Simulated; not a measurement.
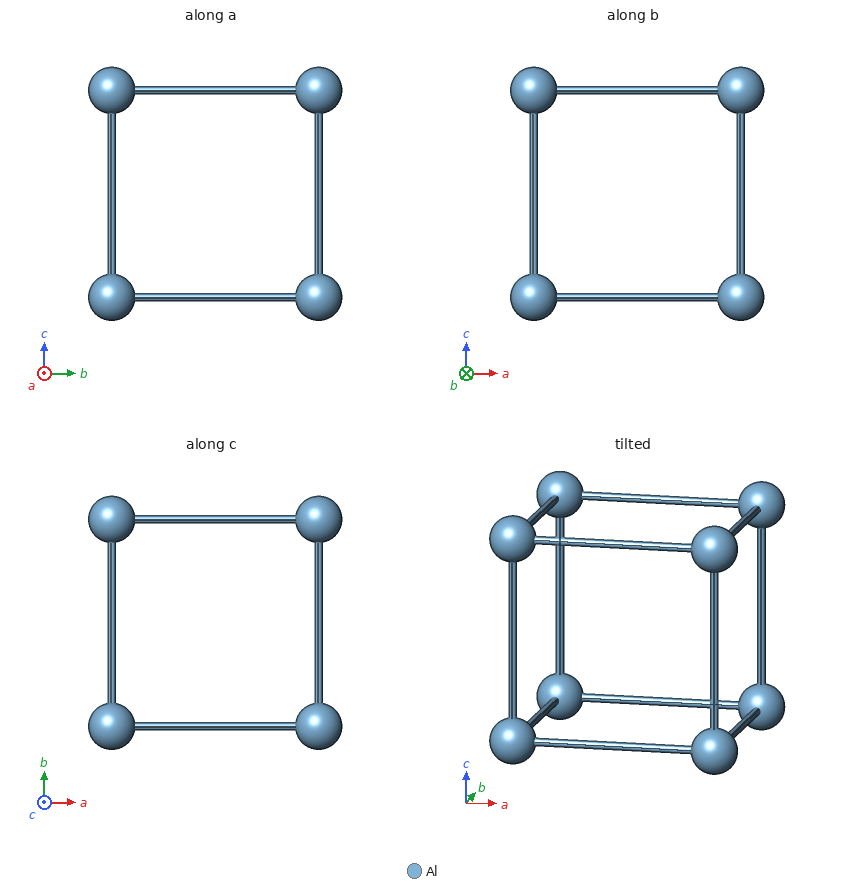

View along the a axis, along the b axis, along the c axis and slightly off an axis, drawn as a ball-and-stick model. Atoms at the boundary of the conventional unit cell (the box) are drawn once for each face, edge or corner they touch.

Lattice parameters: a = 2.625 Å, b = 2.625 Å, c = 2.625 Å, α = 90.00°, β = 90.00°, γ = 90.00°. Put a along x and b in the xy plane.

### Record the structure as a POSCAR file.

```
Al
1.0
     2.625    0.000    0.000
     0.000    2.625    0.000
     0.000    0.000    2.625
Al
1
Direct
  0.0000 0.0000 0.0000
```

The cell started as a structure type filled with this element by a generator (whether the element takes this form wasn't checked). Earlier steps of the study may have refined or changed the cell and positions. A calculation with the program used it as input.

At this level of theory the cell isn't at rest (compressed, at 9 GPa), so its distances can differ from those at equilibrium, the more so the softer the solid.

Run time: the RPBE equation of state behind this took 0.33 s (wall time) on 2 threads of AMD EPYC 9R45 (Zen 5). The host was shared with other jobs. The program was a development build.
